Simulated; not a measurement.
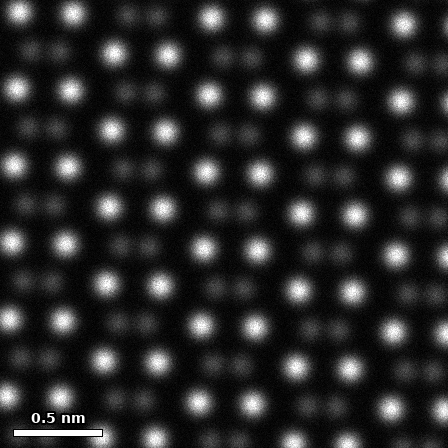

HAADF-like image of a crystal. Simulated incoherent Z contrast: every atom adds Z^1.8 spread by a probe of 1.08 Å full width; channelling and multiple scattering are left out. The probe carries 15 % of its weight in a tail 2.5 times as wide. Shot noise was added.

Measure the repeat of the pattern.

The pattern repeats on a centred rectangular net of 4.4 × 10.9 Å.

What is the plane group of the image?

c2mm: perpendicular mirror lines on a centred net, with further twofold points between them.

How many columns does the smallest repeating cell hold, and how many levels of brightness?

4 columns in the primitive cell of 23.9 Å², with 2 levels of brightness (about 100, 25 % of the brightest, counted from the darkest point).

The crystal is TbGa (Cmcm, No. 63) seen along [001]. Structure: the geometry relaxed with the program, DFT PBE, scalar-relativistic, plane waves, PAW.

Timing: the PBE cell relaxation behind this (4 atoms in its input) took 8.6 min of wall time on 2 threads of Arm Neoverse N1. The host was shared, so the time is rough. The program was a development build.
